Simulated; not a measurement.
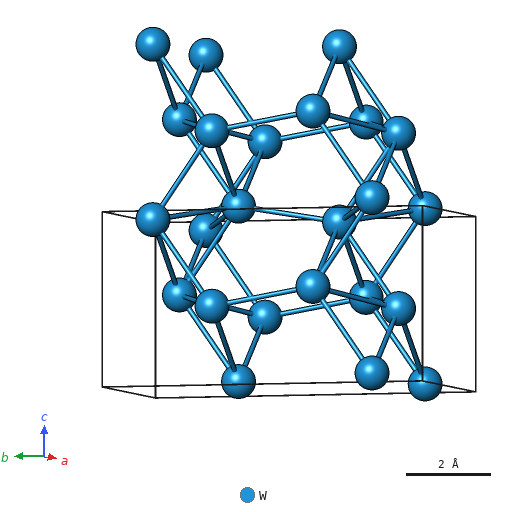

This is the input geometry for a relaxation of a crystal of W (built on the alpha-gallium_64 type). The picture is a ball-and-stick view of the conventional cell (2 times the calculation's cell), repeated 1 × 1 × 2 with one cell outlined, seen from a free direction. Lengths and directions refer to the drawn axes.

Case: alpha-gallium type (Cmce, No. 64).

Level of theory: DFT PBEsol, scalar-relativistic, plane waves, PAW.

Input
```yaml
crystal:
  lattice:
    - [2.1953736578, -4.0303084713, 0.0]
    - [2.1953736578, 4.0303084713, 0.0]
    - [0.0, 0.0, 4.2322492136]
  atoms:
    - { symbol: W, position: [0.6577659634, 0.3422340366, 0.5506740029] }
    - { symbol: W, position: [0.1577659634, 0.8422340366, 0.9493259971] }
    - { symbol: W, position: [0.3422340366, 0.6577659634, 0.4493259971] }
    - { symbol: W, position: [0.8422340366, 0.1577659634, 0.0506740029] }
basis:
  ecutwfc: 420
kpoints:
  mp_grid: { grid: [12, 12, 12] }
hamiltonian:
  xc: pbesol
scf:
  occupations: { method: gaussian, width: 0.1 }
output:
  forces: true
  stress: true
  eigenvalues: true
relax:
  adjacent_minimum: "off"
  f_tol: 0.01
  max_steps: 80
  cell: { stress_tol: 0.05 }
```

Question: What does the optimiser find from here?

Answer: The largest moves relative to the cell, 0.29 Å, are those of W1, W2, W3 and W4. W4 goes along [0 −1 −2]. Cell: a 4.391 → 4.389 Å (0.0 %), b 8.061 → 9.875 Å (+22.5 %), c 4.232 → 3.044 Å (−28.1 %). Volume −11.9 %. Some distances before and after: W1–W1 4.232 → 3.044 Å, W1–W2 3.361 → 2.670 Å, W1–W3 2.686 → 3.182 Å, W1–W4 2.586 → 2.762 Å. New near contacts form: W1–W2 (3.36 → 2.67 Å), W3–W4 (3.36 → 2.67 Å). Bond angles that change, for instance: W4–W1–W4 109.8° → 66.9°, W3–W1–W4 115.5° → 146.6°, W3–W1–W4 134.7° → 146.6°. The space group (tolerance 0.01 Å) goes from Cmce (No. 64) to Fmmm (No. 69). After 18 accepted moves (20 points after the start) the energy has fallen by 2.146 eV per cell of the calculation. The largest force component goes from 0.087 to under 0.0001 eV/Å. Pressure: −0.19 GPa at the start and 0.00 GPa at the end. At 2 points the geometry stayed and the basis and grid were re-selected for the new cell (energy shift of 28.3 meV per cell of the calculation at most each time). The run took of the order of 26 core-minutes on a shared host.

The structure at the end:

```
W
1.0
     2.19436   -4.93762    0.00000
     2.19436    4.93762    0.00000
     0.00000    0.00000    3.04376
W
4
Direct
  0.63332 0.36668 0.50000
  0.13332 0.86668 0.00000
  0.36668 0.63332 0.50000
  0.86668 0.13332 0.00000
```

After the run, drawn alike:

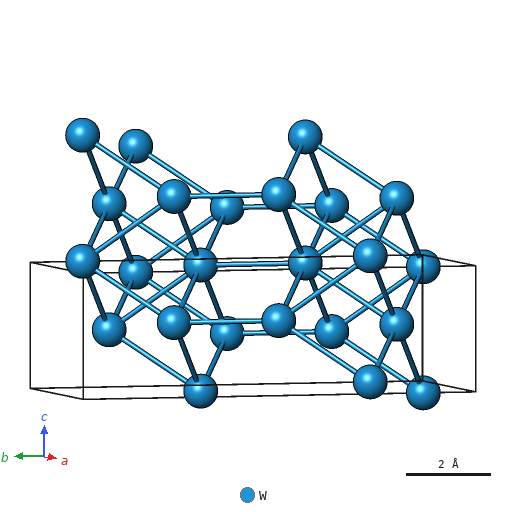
